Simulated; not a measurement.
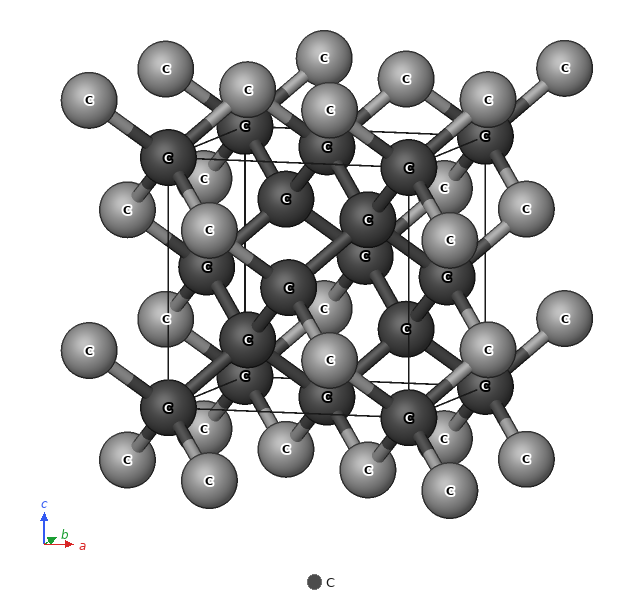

Structure drawing (ball-and-stick), viewed slightly off an axis. The frame is the conventional unit cell; atoms at its boundary are shown with their periodic copies. Every bond is drawn to its end, so some atoms lie outside the box, in fainter colours.

C, diamond, space group Fd-3m (No. 227), a = 3.703 Å, b = 3.703 Å, c = 3.703 Å, α = 90.00°, β = 90.00°, γ = 90.00°. Its origin is a structure type filled with this element by a generator (whether the element takes this form wasn't checked). The cell was then strained or its atoms displaced on purpose. It went into a calculation with the program.

This one geometry was computed with an electronic-structure code (DFT, plane waves, PAW) at three levels of theory: HSE06, r2SCAN and PBE. It was relaxed with r2SCAN and then strained.

Which level gives the highest pressure at this volume, and what does that say about its equilibrium volume?

Answer. Highest: PBE (-38.2 GPa), which points to the largest equilibrium volume. Lowest, with the smallest volume: HSE06 (-48.2 GPa). Levels within 0.5 GPa of each other can't be told apart.

How does the band gap change with the level of theory?

Answer. PBE: a gap of 3.90 eV, indirect; r2SCAN: a gap of 4.09 eV, indirect; HSE06: a gap of 5.01 eV, indirect.

Collect the results in a table.

Answer.
| level | cutoff (eV) | k-mesh of the run's cell | gap (eV) | pressure (GPa) |
| --- | --- | --- | --- | --- |
| HSE06 | 420 | 8×8×8 | 5.01 | -48.2 |
| r2SCAN | 500 | 12×12×12 | 4.09 | -42.6 |
| PBE | 420 | 12×12×12 | 3.90 | -38.2 |

Gaps are taken on the k-mesh, the band path or extra points of each run.

Wall-clock times with 2 atoms in the input: PBE single point, 0.55 s on 2 threads; r2SCAN single point, 0.82 s on 2 threads; HSE06 single point, 11 s on one NVIDIA H100 GPU, with 2 threads. They ran on 2 threads of AMD EPYC 7R13 (Zen 3), plus one NVIDIA H100 GPU for one of the runs. The times give a sense of scale, and aren't a controlled comparison. The hosts were shared, and the program was a development build.
